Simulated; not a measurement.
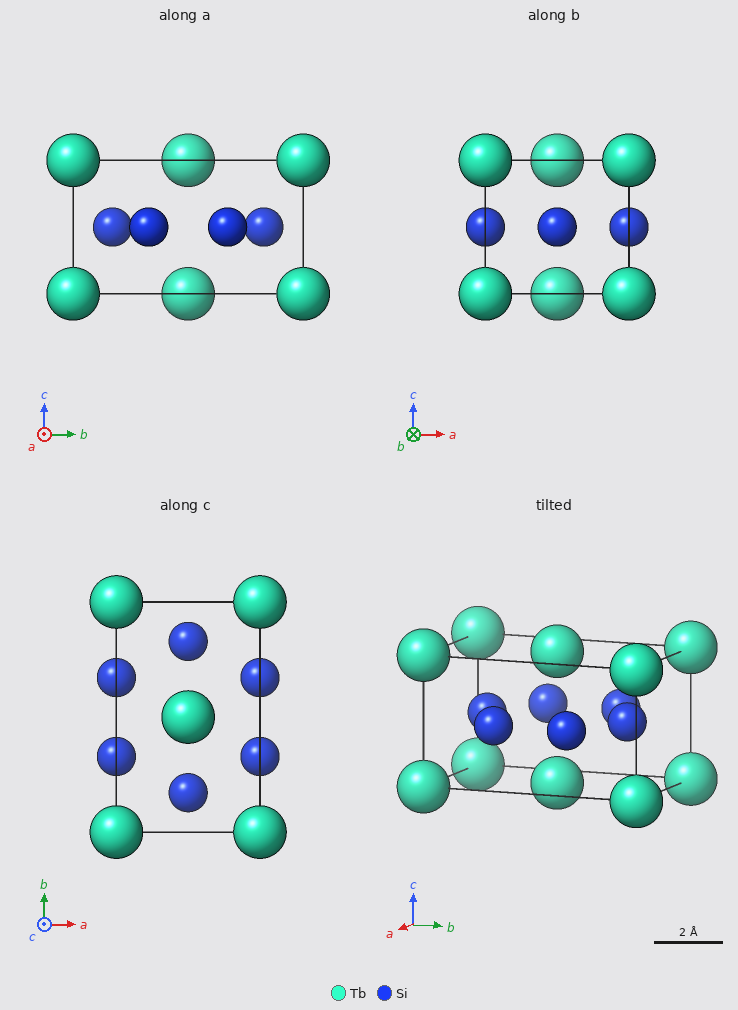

Spheres-only drawing of the structure, looking along the a axis, along the b axis, along the c axis and slightly off an axis. The parallelepiped is the conventional unit cell.

Lattice parameters: a = 4.242 Å, b = 6.799 Å, c = 3.944 Å, α = 90.00°, β = 90.00°, γ = 90.00°.

Question: Express the structure as a table of Wyckoff sites, with free fractional coordinates to two decimals.

Answer: Space group Cmmm (No. 65).
```csv
atom,site,x,y,z
Tb,2a,0.00,0.00,0.00
Si,4j,0.50,0.17,0.50
```

Origin of the cell: a structure type known for this compound. It was relaxed at fixed volume with DFT PBE+U, scalar-relativistic, plane waves, PAW.

Run time: the PBE+U fixed-volume relaxation behind this (6 atoms in its input) needed 1.7 min (wall time) on 2 threads of Arm Neoverse V1, with a peak memory of 0.91 GiB. The host was shared with other jobs. The program was a development build.
